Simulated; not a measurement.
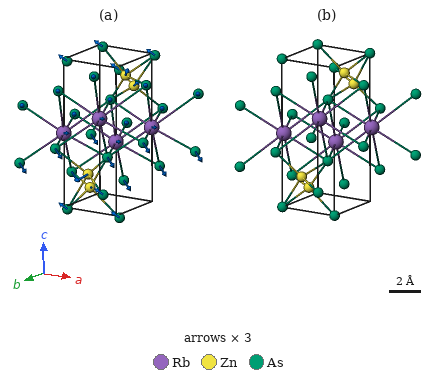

The structure of a crystal of RbZn$_{4}$As$_{3}$ (a generated structure, set up in P1) before (left) and after (right) a relaxation, at one scale. The blue arrows give the displacements, 3 times their true length.

A ball-and-stick model of the cell of the calculation, seen from a free direction.

The start is a swapped structure.

Theory: DFT, PAW plane waves, r2SCAN.

The input:
```yaml
crystal:
  lattice:
    - [4.14453654, 0.02077531, -0.00673845]
    - [0.02077531, 4.22423224, -0.04643711]
    - [-0.01672826, -0.11527471, 10.01368914]
  atoms:
    - { symbol: Rb, position: [0.991107, 0.994713, 0.498736] }
    - { symbol: Zn, position: [0.066048, 0.427053, 0.170973] }
    - { symbol: Zn, position: [0.487775, 0.988027, 0.16025] }
    - { symbol: Zn, position: [0.983393, 0.475369, 0.825589] }
    - { symbol: Zn, position: [0.515476, 0.026315, 0.825786] }
    - { symbol: As, position: [0.472637, 0.477777, 0.313523] }
    - { symbol: As, position: [0.548195, 0.496402, 0.7089] }
    - { symbol: As, position: [0.035502, 0.962188, 0.984641] }
kpoints:
  mp_grid: { grid: [4, 4, 2], shift: [0.0, 0.5, 0.5] }
magnetization:
  spin_polarized: false
scf:
  occupations: { method: fermi_dirac }
  lower_state_search: "off"
hamiltonian:
  pseudopotentials: { kind: paw }
  xc: r2scan
basis:
  ecutwfc: 500
  fft_grid_basis: typed
relax:
  max_steps: 60
  f_tol: 0.03
output:
  forces: true
  stress: true
  eigenvalues: true
  populations: true
  elf: true
  write_potential: true
  volumetric_format: npy
  dos:
    e_range: [-12, 8]
    de: 0.05
    projected: { site_lists: { As: [As], Rb: [Rb], Zn: [Zn] } }
  bader: false
checkpoint:
  read: saved_state
```

Command:
```bash
dft run input.yaml --threads 2 --pin off --max-ram 3584MiB --backend cpu --events-out ev --progress --plain --runs-dir out
```

Q: Describe what moved and what it gained.

A: Zn2 moves most: 0.35 Å roughly along [−2 3 −1]. By element the largest moves are Zn 0.35 Å, As 0.31 Å, Rb 0.13 Å. The cell doesn't change. Some distances before and after: Zn2–As6 2.852 → 2.476 Å, Zn4–As7 2.148 → 2.475 Å, Zn2–As8 2.965 → 2.647 Å, Zn2–As6 (another image) 2.214 → 2.492 Å. Bond angles that change, for instance: As7–Zn4–As8 99.2° → 111.1°, As6–Zn2–As8 123.2° → 111.7°, As8–Zn2–As8 96.7° → 106.4°. The space group stays P1 (No. 1). The energy falls by 1.240 eV per cell of the calculation in 10 accepted moves (14 points after the start). The largest force component goes from 2.8 to 0.016 eV/Å. The line search rejected the trial steps at points 8, 10, 12 of the run, counted from 0. 1 step only repeated the SCF at the same geometry. The forces were under the threshold at step 4, but the run went on from there. Cost: 7.4 min on 2 threads of Arm Neoverse V1, on a shared host, peak memory 0.88 GiB.
